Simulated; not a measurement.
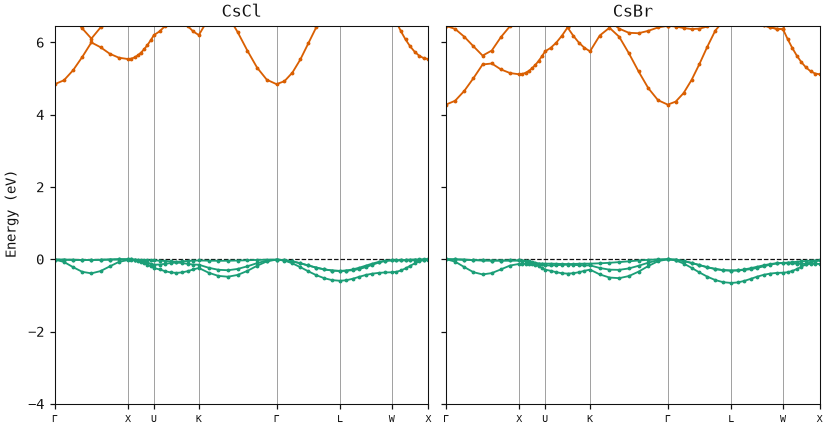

Band structures of two compounds with space group Fm-3m and 2 atoms in the cell that differ in one element, each in its own cell. Zero is the valence-band top, or the Fermi level for a metal. Method: DFT, PBE, all-electron PAW with datasets made for the crystal, scalar-relativistic, no spin polarisation.

What does putting Br in place of Cl do to the gap?

Gaps along the path: CsCl 4.84 eV, at 44.2 Å³ per atom; CsBr 4.28 eV (direct), at 50.3 Å³ per atom. Going from Cl to the heavier Br narrows the gap by 0.57 eV.

Of two timed runs behind this (inputs of 2 atoms), the shorter needed 13 s of wall time and the longer 26 s, on one thread (processor not recorded). The program was a development build.
